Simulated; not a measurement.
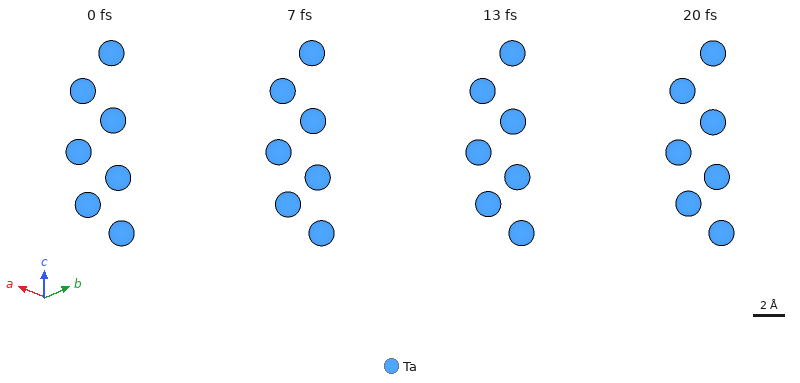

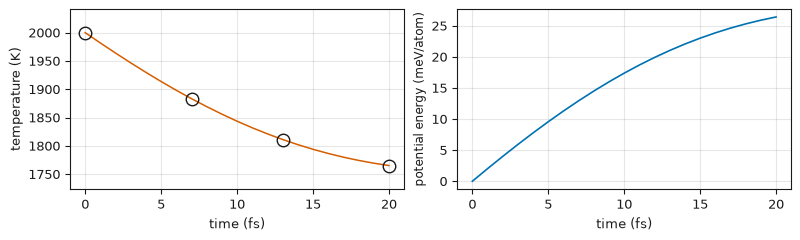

A Born-Oppenheimer molecular dynamics run of a slab of composition Ta (7 atoms in the cell), 20 fs long. Frames and the history of the run. Style: spheres-only. Shown: the simulation cell, with the vacuum cut short, from a free direction.

Method: DFT, PAW plane waves, PBE. Run with plane-wave cutoff 420 eV; k-point mesh 5 × 5 × 1; cold smearing 0.15 eV; Nosé-Hoover thermostat (NVT); set temperature 2000 K; time step 1 fs.

Describe the run.

Answer. Root-mean-square distances from the starting positions over the second half, with the common drift of all atoms taken out: Ta 0.07 Å. The run lasts only 20 fs, too short to tell vibration from diffusion. The mean temperature in the second half is 1798 K (standard deviation 25 K). The potential energy in the second half lies on average 22.6 meV per atom above the first frame. The conserved quantity stays between 0 and 0.003 meV per atom of its start. A straight-line fit has a slope that amounts to +0.0019 meV per atom over 20 fs (under 0.1 % of the mean kinetic energy), and the ripple about it is under 0.1 % of the kinetic energy's fluctuation. With a drift under 2 % and a ripple under 7 %, the integration is accurate.

Limits of the set-up: the k-point mesh may be coarse for a cell with partly filled bands.

The run took 2.4 min on 2 threads of Arm Neoverse N1 (shared host), peak memory 0.56 GiB.
